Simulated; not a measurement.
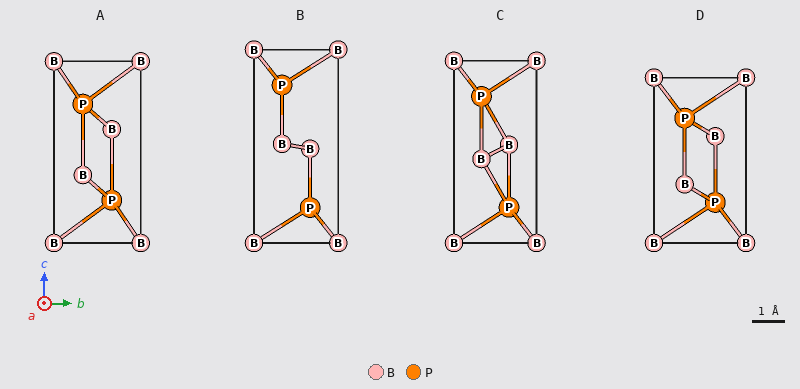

4 geometries from one relaxation of solid B$_{3}$P$_{2}$ (built on the A-type sesquioxide_164 type) (coarse preliminary run), in shuffled order. A ball-and-stick model of the cell of the calculation, seen along the a axis.

Case: anti-A-type sesquioxide type (P-3m1, No. 164).

Method: DFT PBE, scalar-relativistic, plane waves, PAW. (plane-wave cutoff 420 eV; k-point mesh 6 × 6 × 4; occupations gaussian; smearing width 0.1 eV; no spin polarisation; cell and atoms relaxed; force threshold 0.04 eV/Å; at most 70 steps)

Q: Put them in the order of the run, from the start to the converged end.

A: D, A, C, B. They are steps 0, 2, 7, 15, at +2.746 eV per cell of the calculation, +2.125 eV per cell of the calculation, +0.634 eV per cell of the calculation relative to the last. The energy falls by 2.746 eV per cell of the calculation in 13 accepted moves (15 points after the start). Largest force component: 0.55 eV/Å at the start, 0.011 eV/Å at the end. Pressure: −1.89 GPa at the start and −0.01 GPa at the end. At 2 points the geometry stayed and the basis and grid were re-selected for the new cell (energy shift of 18.5 meV per cell of the calculation at most each time). The largest moves relative to the cell, 0.97 Å, are those of B atoms. Largest moves by element: B 0.97 Å, P 0.38 Å. The volume changes by −2.1 %, with a = b 3.394 → 3.106 Å (−8.5 %), c 5.281 → 6.175 Å (+16.9 %). Near-neighbour distances that change, for instance: B–B 2.487 → 1.800 Å, B–P 2.044 → 2.712 Å, P–P 3.246 → 2.887 Å, B–P 2.112 → 1.878 Å. New near contacts form: B–B (2.49 → 1.80 Å). Near contacts open: B–P (2.04 → 2.71 Å). The space group stays P-3m1 (No. 164).

The PBE cell relaxation behind this (5 atoms in its input) needed 13 s on one thread of Intel Xeon 6975P-C (Granite Rapids), with a peak memory of 0.38 GiB. Command: `dft run input.yaml --threads 1 --pin off --max-ram 2560MiB --backend cpu --events-out ev --progress --plain --runs-dir out`. The host was shared, and the program was a development build.
